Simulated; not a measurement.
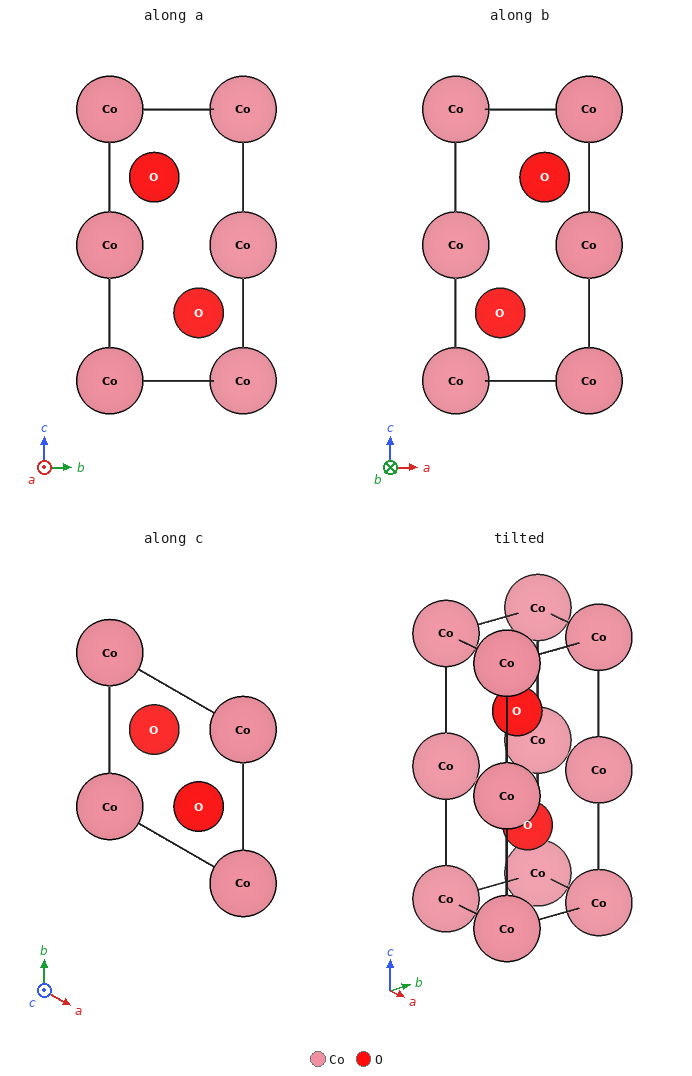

Structure drawing (spheres-only), viewed along the a axis, along the b axis, along the c axis and slightly off an axis. One conventional unit cell is framed, with atoms on its boundary repeated.

Lattice parameters: a = 2.815 Å, b = 2.815 Å, c = 4.964 Å, α = 90.00°, β = 90.00°, γ = 120.00°. Put a along x and b in the xy plane.

Question: Convert the drawing into a POSCAR file.

Answer:
```
Co O
1.0
     2.815    0.000    0.000
    -1.408    2.438    0.000
     0.000    0.000    4.964
Co O
2 2
Direct
  0.0000 0.0000 0.0000
  0.0000 0.0000 0.5000
  0.3333 0.6667 0.2500
  0.6667 0.3333 0.7500
```

Origin of the cell: a structure type filled with these elements by a generator (whether the compound takes this form wasn't checked). Earlier steps of the study, as a rule a relaxation of our own, may have changed the cell and positions, so they can lie some per cent off the listed ones. An electronic-structure calculation with the program was run on it.

The r2SCAN+U single point behind this (4 atoms in its input) took 15 s (wall time) on one thread of AMD EPYC 7R43 (Zen 3), with a peak memory of 0.56 GiB. The host was shared, so the time is rough. The program was a development build.
